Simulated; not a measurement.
Band-structure calculation, with input and output: ZnCdSe2

System: ZnCdSe2 (P3m1, 4 atoms in the cell).
Method: DFT, r2SCAN, plane waves, PAW, no spin polarisation.

The structure was built on a prototype by a generator; it need not be a known phase. The geometry comes from this level: r2SCAN. Figures and captions count atoms from 1; the log counts them from 0 in places.

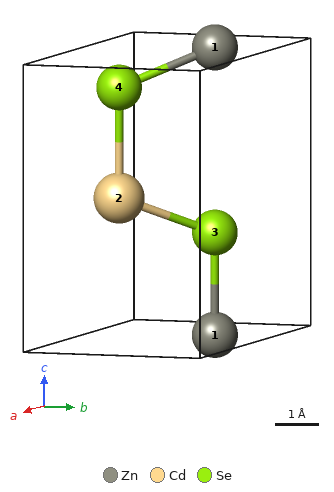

*The structure as given in the input (ball-and-stick view of the cell of the calculation, seen at an oblique angle; atoms are numbered from 1 in the order of the input).*

**Input**
```yaml
crystal:
  lattice:
    - [4.1543431664, 0.0, 0.0]
    - [-2.0771715832, 3.5977667182, 0.0]
    - [0.0, 0.0, 6.8821838213]
  atoms:
    - { symbol: Zn, position: [0.3333333333, 0.6666666667, -0.0011288016] }
    - { symbol: Cd, position: [0.6666666667, 0.3333333333, 0.5058625955] }
    - { symbol: Se, position: [0.3333333333, 0.6666666667, 0.3549225747] }
    - { symbol: Se, position: [0.6666666667, 0.3333333333, 0.8903436314] }
kpoints:
  mp_grid: { grid: [12, 12, 4] }
  band_path:
    path:
      - [0.0, 0.0, 0.0]
      - [0.5, 0.0, 0.0]
      - [0.3333333333, 0.3333333333, 0.0]
      - [0.0, 0.0, 0.5]
      - [0.5, 0.0, 0.5]
      - [0.3333333333, 0.3333333333, 0.5]
    npoints: 1
hamiltonian:
  xc: r2scan
scf:
  occupations: { method: fixed }
  n_extra_bands: 5
output:
  forces: true
  stress: true
  eigenvalues: true
  write_density: true
  write_potential: true
  elf: true
  volumetric_format: npy
```

Launch command:
```bash
dft run input.yaml --threads 2 --pin off --max-ram 2211MiB --backend cpu --events-out ev --progress --plain --runs-dir out
```

**What the program printed**
```
scf.n_extra_bands = 5 over 32 filled bands (N_el = 64.0): the run solves 37 bands
Engine: dft, aarch64-unknown-linux-gnu
Pseudopotentials: kind: paw
Pseudopotential: Zn, paw, valence charge 12, recommended cutoff 500 eV (meta_gga), Zn.paw
Pseudopotential: Cd, paw, valence charge 20, recommended cutoff 500 eV (meta_gga), Cd.paw
Pseudopotential: Se, paw, valence charge 16, recommended cutoff 500 eV (meta_gga), Se.paw
Functional definition: r2SCAN
  parameter k0 = 0.174
  parameter k1 = 0.065
  parameter a1 = 4.9479
  exchange = r2scan_x(k0 = k0, k1 = k1, a1 = a1)
  correlation = r2scan_c
Crystal: 4 atoms, lattice volume = 102.864 Å³
Basis set: ecut = 500 eV, 2599 PW (Γ), exchange–correlation on 128×128×216 points (64 copies of the dense FFT grid, shifted against one another)
Bands: 37, of which v1, the nominal top of the filled ones, is band 32 counted from 1 (31 counted from 0)
Symmetry: 6 space group operations
Space group: P3m1 (ITA 156), of the structure as read, at distance tolerance 4.7e-5 Å
k-points: 69 of 576 (time reversal used)
Non-local potential: Zn, projectors of the file, l = 0: 2, l = 1: 2, l = 2: 3, l = 3: 1
Non-local potential: Cd, projectors of the file, l = 0: 3, l = 1: 2, l = 2: 2, l = 3: 1
Non-local potential: Se, projectors of the file, l = 0: 2, l = 1: 2, l = 2: 3, l = 3: 1
PAW form: soft (Blöchl's): semilocal exchange-correlation on the pseudo side does not see the compensation charge
PAW frozen core: Zn, regenerated for the run's functional (the file was generated under x = pbe(κ = 0.804, μ = 0.2195149727645171), c = pbe(β = 0.06672455060314922))
PAW frozen core: Cd, regenerated for the run's functional (the file was generated under x = pbe(κ = 0.804, μ = 0.2195149727645171), c = pbe(β = 0.06672455060314922))
PAW frozen core: Se, regenerated for the run's functional (the file was generated under x = pbe(κ = 0.804, μ = 0.2195149727645171), c = pbe(β = 0.06672455060314922))
PAW one-centre angular grid: Zn, 590 points (default); XC on 261 of its mesh's 2673 points in the sphere
PAW one-centre angular grid: Cd, 590 points (default); XC on 160 Gauss nodes
PAW one-centre angular grid: Se, 590 points (default); XC on 160 Gauss nodes
Initial density: superposition of atomic densities (neutral atoms: chi_scale 0, normalization atom), corrected by the library's trained network
Initial wavefunctions: pseudopotential atomic-orbital guess
Functional: x = r2scan, c = r2scan; τ floored in thin density (d = 2e-4 eV/Å³)
SCF iter   1: F=—  HF=-22553.211684 eV  |F-HF|=—  |Δ(HF+E_count)|=         —  Δρ=1.04e-2  dr2=5.50e-2  dr2_τ=2.05e-2  ethr=1.77e-3  ⟨swp⟩=5.0  Hψ=8123  notcnv=0  defer=202
preconditioner: auto → Resta (q_TF=auto, 2.521 Å⁻¹)  ε∞=4.6  [insulator: Δε(μ)=1.220 eV  Ē_g=11.528 eV  n_scr=22 (ndim 8)  ℏωp=22.0 eV  f_vac=0.162  ε∞_Penn≈4.6]
SCF iter   2: F=—  HF=-22553.215987 eV  |F-HF|=—  |Δ(HF+E_count)|=   4.30e-3  Δρ=2.60e-3  dr2=5.00e-3  dr2_τ=6.76e-4  ethr=8.59e-5  ⟨swp⟩=2.1  Hψ=4446  notcnv=0  defer=207
SCF iter   3: F=—  HF=-22553.215434 eV  |F-HF|=—  |Δ(HF+E_count)|=   5.53e-4  Δρ=2.51e-3  dr2=3.57e-3  dr2_τ=1.64e-4  ethr=7.81e-6  ⟨swp⟩=2.0  Hψ=3969  notcnv=0  defer=207
SCF iter   4: F=—  HF=-22553.215566 eV  |F-HF|=—  |Δ(HF+E_count)|=   1.32e-4  Δρ=3.41e-4  dr2=1.42e-4  dr2_τ=4.63e-6  ethr=5.59e-6  ⟨swp⟩=2.0  Hψ=3381  notcnv=0  defer=207
SCF iter   5: F=—  HF=-22553.215636 eV  |F-HF|=—  |Δ(HF+E_count)|=   6.96e-5  Δρ=1.80e-4  dr2=3.49e-5  dr2_τ=8.95e-7  ethr=2.22e-7  ⟨swp⟩=2.0  Hψ=4174  notcnv=0  defer=184
SCF iter   6: F=—  HF=-22553.215660 eV  |F-HF|=—  |Δ(HF+E_count)|=   2.41e-5  Δρ=4.23e-5  dr2=2.25e-6  dr2_τ=1.11e-7  ethr=5.45e-8  ⟨swp⟩=2.0  Hψ=3734  notcnv=0  defer=69
SCF iter   7: F=—  HF=-22553.215661 eV  |F-HF|=—  |Δ(HF+E_count)|=   1.02e-6  Δρ=1.97e-5  dr2=3.44e-7  dr2_τ=1.39e-8  ethr=3.51e-9  ⟨swp⟩=2.0  Hψ=4394  notcnv=0  defer=69
SCF iter   8: F=-22553.215661 eV  HF=-22553.215661 eV  |F-HF|=6.24e-9  |Δ(HF+E_count)|=   2.28e-7  Δρ=7.61e-6  dr2=6.41e-8  dr2_τ=8.78e-10  ethr=1.56e-10  ⟨swp⟩=13.0  Hψ=20125  notcnv=0
SCF 1 converged in 8 iterations: F = -22553.215661 eV  dr2 = 6.41e-8
  greatest PAW one-centre occupation: 1.001 electrons in one spin orbital (limit 2), on the Cd atom at site 1 (counted from 0), in its partial waves of l = 1
```

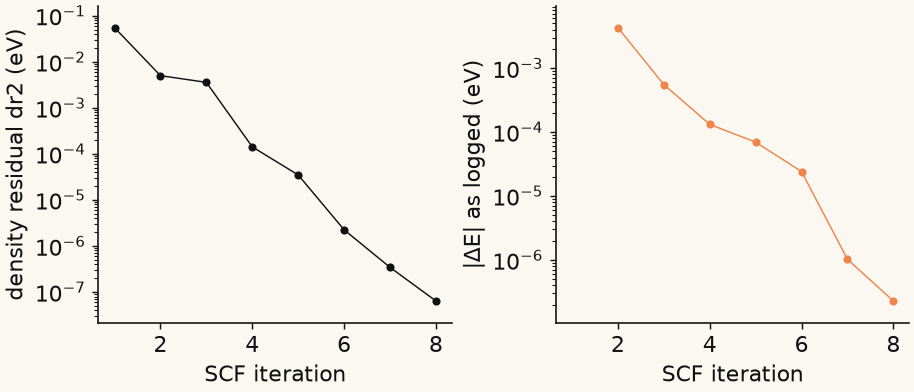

*Convergence of the self-consistent field: density residual dr2 and size of the energy change against the SCF iteration.*

The residual falls at every step.

```
NSCF: frozen V_eff on 6 k-points
SCF converged after 8 iterations
Free energy (F): -22553.215661 eV
Harris-Foulkes:  -22553.215661 eV  (|F-HF|=6.24e-9)
Internal energy: -22553.215661 eV  (E = F + TS)
E sigma→0 (E₀):  -22553.215661 eV
Fermi energy:    6.818094 eV
--- Per-component energies (eV) ---
  E_band       = -1334.997761
  E_kinetic    = 873.558480
  E_local      = -10872.736856  (includes V_loc(G=0)·N_el)
  E_nonlocal   = -537.246227
  E_hartree    = 5120.575406
  E_xc         = -488.549035
  E_vxc        = -510.487679  (∫ρ·V_xc dr)
  E_paw        = -9807.453081  (= ΣΔE_a)
  E_vpaw       = -559.815193  (= ΣTr[D̂ρ^β])
  E_aug_tail   = -0.000475  (compensation charges beyond the density's cutoff)
  E_vtau       = 30.559409  (kinetic-family band-sum trace: ∫τ·v_τ [+ j·A + Jᵃ·Aᵃ] dr)
  E_ewald      = -6837.086943
  E_core_change = -4.276930  (= ΣΔE_core)
  E_smearing   = -0.000000  (= −TS)
  E_closure    = 0.000000  (closes the sum)
  Σ components = -22553.215661   (vs F -22553.215661, Δ=0.00e0)
--- Forces (eV/Å), atoms counted from 1 ---
  atom   1  Zn    -0.00000000     0.00000000     0.00327858
  atom   2  Cd     0.00000000    -0.00000000     0.00245316
  atom   3  Se    -0.00000000     0.00000000    -0.00320399
  atom   4  Se     0.00000000    -0.00000000    -0.00256096
  max |Σ_I F_I| component: 3.32e-5 eV/Å
--- Stress (GPa, compression-positive) ---
       -0.028544      -0.000000       0.000000
       -0.000000      -0.028544       0.000000
        0.000000       0.000000      -0.005402
  P = ⅓ Tr σ = -0.0208 GPa (-0.208 kbar)
--- Band table (eV; the first three rows and the last of 69) ---
  k-point 0: bands = ["-97.6599", "-57.8222", "-57.8222", "-57.8154", "-40.8663", "-40.8663", "-40.8608", "-40.8582", "-40.8582", "-40.5707", "-40.5616", "-40.5616", "-40.5426", "-40.5426", "-6.5647", "-5.9343", "-1.4050", "-1.4050", "-1.1959", "-1.0677", "-1.0677", "0.1452", "0.1452", "0.3854", "0.4274", "0.4274", "1.8975", "5.8362", "5.8362", "6.5668", "6.8181", "6.8181", "8.0548", "9.6048", "12.9760", "12.9760", "13.1743"]
  k-point 1: bands = ["-97.6599", "-57.8222", "-57.8222", "-57.8154", "-40.8663", "-40.8663", "-40.8608", "-40.8582", "-40.8582", "-40.5707", "-40.5616", "-40.5616", "-40.5426", "-40.5426", "-6.5005", "-6.0081", "-1.4051", "-1.4051", "-1.2572", "-1.0685", "-1.0685", "0.1453", "0.1453", "0.2619", "0.4272", "0.4272", "2.5047", "5.4215", "5.9233", "5.9233", "6.7102", "6.7102", "8.9541", "9.8051", "12.7284", "13.0521", "13.0521"]
  k-point 2: bands = ["-97.6599", "-57.8222", "-57.8222", "-57.8154", "-40.8663", "-40.8663", "-40.8608", "-40.8582", "-40.8582", "-40.5707", "-40.5616", "-40.5616", "-40.5426", "-40.5426", "-6.4070", "-6.1112", "-1.4053", "-1.4053", "-1.3151", "-1.0693", "-1.0693", "0.1454", "0.1454", "0.1820", "0.4271", "0.4271", "3.7388", "3.9355", "6.0431", "6.0431", "6.5700", "6.5700", "9.3820", "10.2047", "12.4654", "13.1783", "13.1783"]
  k-point 68: bands = ["-97.6599", "-57.8226", "-57.8225", "-57.8153", "-40.8662", "-40.8662", "-40.8606", "-40.8582", "-40.8582", "-40.5706", "-40.5616", "-40.5616", "-40.5425", "-40.5425", "-5.8441", "-5.8150", "-1.3138", "-1.1459", "-1.1256", "-1.0784", "-0.7655", "0.2512", "0.3563", "0.3592", "0.4146", "0.6066", "2.0496", "2.6210", "3.7950", "4.3269", "5.3936", "5.5543", "10.8016", "10.9842", "12.5817", "13.2207", "13.3851"]
```

**File v_z.tsv**
```
# z_ang	v_es[eV]	v_tot[eV]
# format = dft-planar-average/11
# xc	r2scan
# density_cutoff_ev	2000
# datasets	Zn=:simpson_from_first_knot:soft:shift=0	Cd=:simpson_from_first_knot:soft:shift=0	Se=:simpson_from_first_knot:soft:shift=0
# lattice	4.154343166	0.000000000	0.000000000
# lattice	-2.077171583	3.597766718	0.000000000
# lattice	0.000000000	0.000000000	6.882183821
# sites	4
# site	30	-0.000000000	2.398511145	-0.007768620
# site	48	2.077171583	1.199255573	3.481439371
# site	34	-0.000000000	2.398511145	2.442642401
# site	34	2.077171583	1.199255573	6.127508535
0.000000	1.012863e0	-1.094210e1
0.127448	2.215087e0	-9.109027e0
0.254896	3.557974e0	-6.973487e0
0.382344	4.862431e0	-4.689345e0
0.509791	6.175875e0	-2.324781e0
0.637239	7.506610e0	8.127697e-3
0.764687	8.779532e0	2.009353e0
0.892135	9.816527e0	3.308320e0
1.019583	1.043447e1	3.996646e0
1.147031	1.070418e1	4.138158e0
1.274478	1.075435e1	4.064281e0
1.401926	1.052464e1	3.592021e0
1.529374	9.882787e0	2.464426e0
1.656822	8.890163e0	1.013377e0
1.784270	7.887320e0	-5.877043e-1
1.911718	7.111038e0	-1.963956e0
2.039166	6.551227e0	-3.108787e0
2.166613	6.090412e0	-4.144500e0
2.294061	5.638267e0	-5.107453e0
2.421509	5.091831e0	-6.065513e0
2.548957	4.339904e0	-7.184782e0
2.676405	3.441698e0	-8.436429e0
2.803853	2.579588e0	-9.564724e0
2.931301	1.924317e0	-1.047493e1
3.058748	1.628691e0	-1.095065e1
3.186196	1.781504e0	-1.083763e1
3.313644	2.277894e0	-1.021794e1
3.441092	2.838555e0	-9.349957e0
3.568540	3.344450e0	-8.340793e0
3.695988	3.913699e0	-7.128658e0
3.823435	4.599522e0	-5.597155e0
3.950883	5.392818e0	-3.849652e0
4.078331	6.297811e0	-1.937213e0
4.205779	7.310216e0	-9.628060e-2
4.333227	8.367802e0	1.596732e0
4.460675	9.322288e0	2.911118e0
4.588123	1.001036e1	3.662878e0
4.715570	1.041091e1	4.223772e0
4.843018	1.059079e1	4.261913e0
4.970466	1.054591e1	3.916219e0
5.097914	1.021659e1	3.246854e0
5.225362	9.470975e0	1.958919e0
5.352810	8.396582e0	3.000725e-1
5.480257	7.334295e0	-1.417177e0
5.607705	6.494021e0	-2.904334e0
5.735153	5.851999e0	-4.161326e0
5.862601	5.287636e0	-5.320997e0
5.990049	4.556277e0	-6.572191e0
6.117497	3.563160e0	-7.974574e0
6.244945	2.479605e0	-9.460801e0
6.372392	1.481024e0	-1.077055e1
6.499840	6.839909e-1	-1.176576e1
6.627288	2.263613e-1	-1.229478e1
6.754736	3.006915e-1	-1.205074e1
```

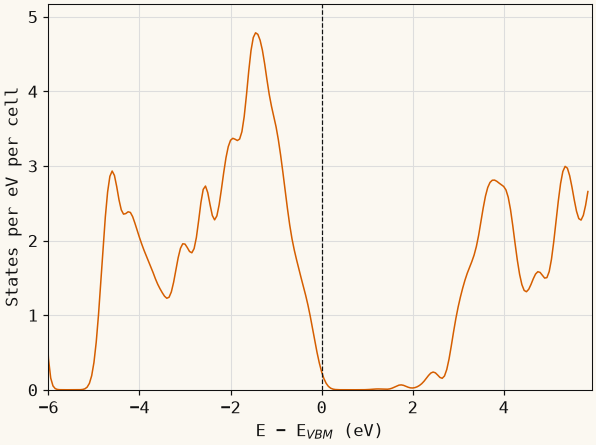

*Density of states (the curve is built from the levels of the k mesh with Gaussians 0.3 eV wide, which also blur the band edges), with energies from the valence-band top.*

There is a gap of 1.24 eV on the k-point mesh. Small ripples come from the finite k-point mesh.

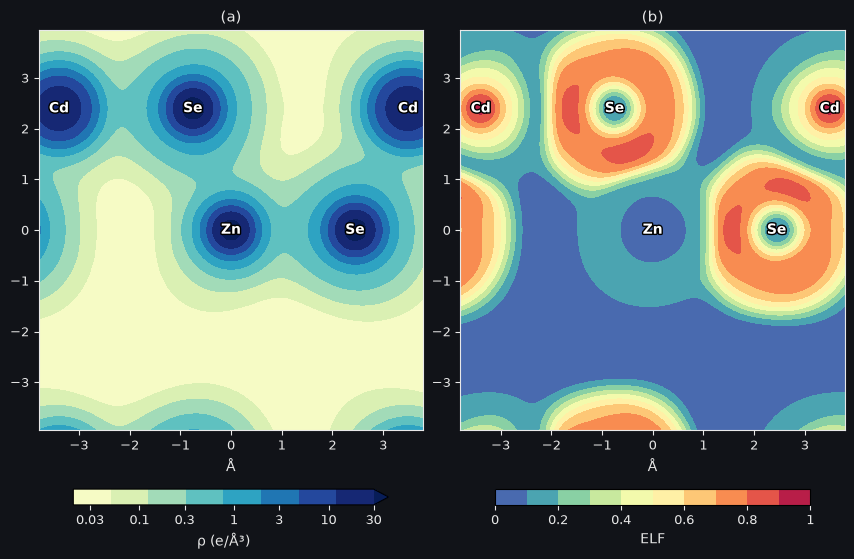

*(a) valence pseudo-density; (b) ELF on the (110) plane of the conventional cell.*

The section cuts through Zn, Cd and Se sites. Zn–Se (2.45 Å): ρ at the midpoint is about 0.46 e/Å³; the ELF is about 0.60 at the midpoint. Cd–Se (2.61 Å): ρ is about 0.4 e/Å³ halfway; the ELF is about 0.40 at the midpoint. Zn–Se (2.51 Å): ρ at the midpoint is about 0.42 e/Å³, with its minimum of 0.38 e/Å³ about 1.1 Å from Zn; the ELF is about 0.60 at the midpoint. Away from the nuclei the density in this plane falls to 0.008 e/Å³ at its lowest. The strong features right at Cd lie inside the PAW spheres (semicore, d or f shells) and say nothing about bonding. In a PAW calculation such maps are meaningful between the atoms, not at the nuclei.

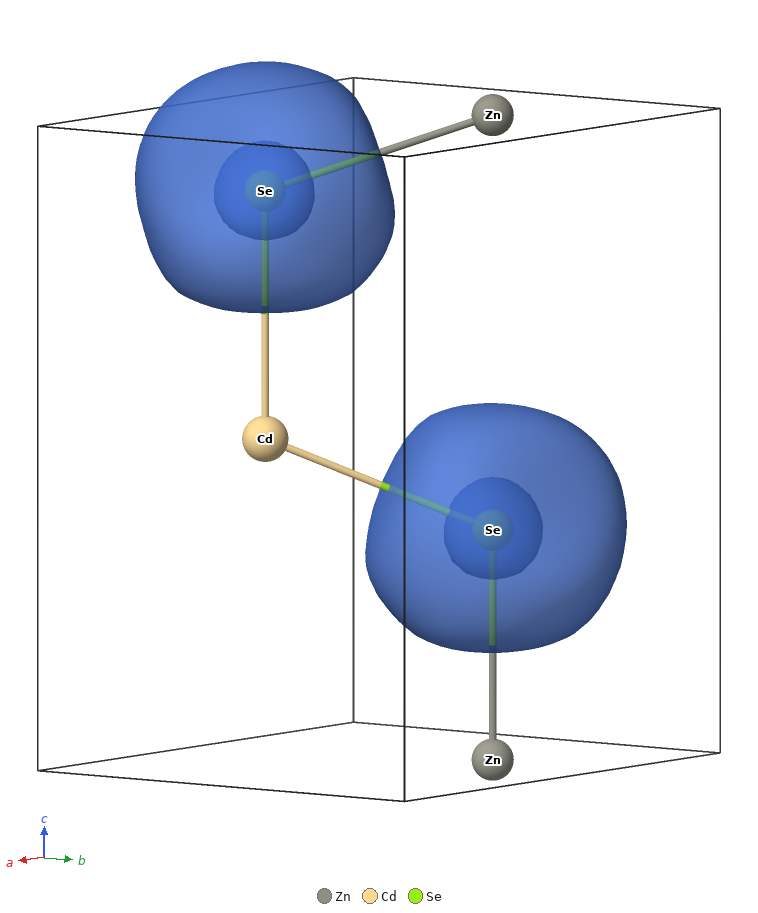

*Isosurface of the ELF at 0.6 (blue), seen at an oblique angle. Only the valence region is drawn (cores and ρ < 0.01 e/Å³ removed). Sticks mark near contacts. The outline is the cell set on symmetry axes.*

Values along some short contacts: Zn–Se (2.45 Å): the ELF is about 0.60 at the midpoint. Cd–Se (2.61 Å): the ELF is about 0.40 at the midpoint.

**Key numbers**

- outcome: converged
- space group (tolerance 0.01 Å): P3m1 (156)
- electrons treated: 64
- free energy: −22553.2157 eV
- Fermi energy: 6.818 eV
- gap on the k-point mesh: 1.24 eV
- pressure: −0.02 GPa
- largest force (length of the vector): 0.003 eV/Å
- hardware: 2 threads of Arm Neoverse N1, 98 GiB of memory available, shared host
- wall time: 73 s (CPU time 2.4 min)
- peak memory: 0.68 GiB
